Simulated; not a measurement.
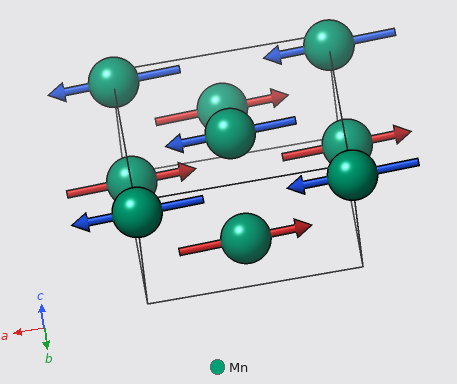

A spheres-only rendering, viewed from a general direction. Lines trace the edges of the simulation cell. Arrows are the site magnetic moments above 0.25 μB; longer means larger, in their computed directions (spin part only); red points roughly along the largest moment (counted as +), blue roughly against it and purple across it.

This is the state reached for Mn. Setup: unnamed code, DFT, PAW plane waves, PBE, spin-orbit; 420 eV cutoff, a 4×4×6 grid in reciprocal space, Fermi-Dirac smearing of 0.1 eV, spinor wavefunctions.

Q: What do the arrows say about the order?

A: Antiferromagnetic (within this cell). Site moments: 2 Mn +2.9 to +3.1 μB and 2 Mn −2.9 to −3.0 μB. The net spin moment of the whole cell is 0.0 μB.

The structure is a known structure type with the cell strained and the atoms shaken on purpose; no relaxation was done. An electronic-structure calculation with the program was run on it.

At this level of theory the cell isn't at rest (stretched, at -11 GPa and force components up to 1.1 eV/Å), so its distances can differ from those at equilibrium, the more so the softer the solid, and its magnetic state may change on relaxation.

Cost: the run behind this (4 atoms in its input) took 96 s of wall time on 2 threads (processor not recorded). The program was a development build.
